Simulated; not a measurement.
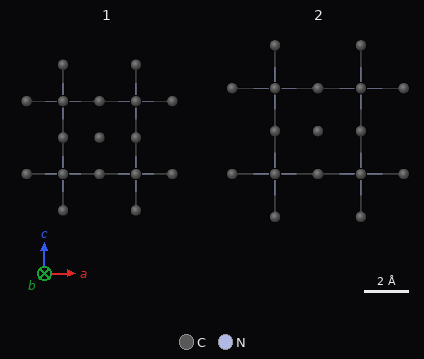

Two geometries of crystalline C4N (a generated structure, set up in Pm-3m) (coarse preliminary run), drawn at one scale. One is the start of a relaxation, the other its converged end. Style: ball-and-stick. Shown: the cell of the calculation, along the b axis.

Computed with DFT PBE, scalar-relativistic, plane waves, PAW. Set-up: plane-wave cutoff 420 eV; k-point mesh 4 × 4 × 4; occupations gaussian; smearing width 0.1 eV; no spin polarisation; cell and atoms relaxed; force threshold 0.04 eV/Å; at most 70 steps.

Which one is relaxed?

Answer. Structure 1 is the relaxed one. No atom moves by more than 0.005 Å relative to the cell. The drawn cell changes as follows: a = b = c 3.920 → 3.329 Å (−15.1 %); the volume changes by −38.8 %. Among the contacts that change: C–N 1.960 → 1.665 Å. The space group stays Pm-3m (No. 221). The energy falls by 627 meV per atom in 5 accepted moves (7 points after the start). All forces vanish by symmetry, so only the cell relaxes. The pressure goes from −27.53 to −0.02 GPa. At 2 points the geometry stayed and the basis and grid were re-selected for the new cell (energy shift of 3.1 meV per atom at most each time). Cost: 4.5 s on 1 thread of Intel(R) Xeon(R) Platinum 8488C (Sapphire Rapids), on a shared host, peak memory 0.36 GiB.

Limits of the set-up: the k-point mesh may be coarse for a cell with partly filled bands.
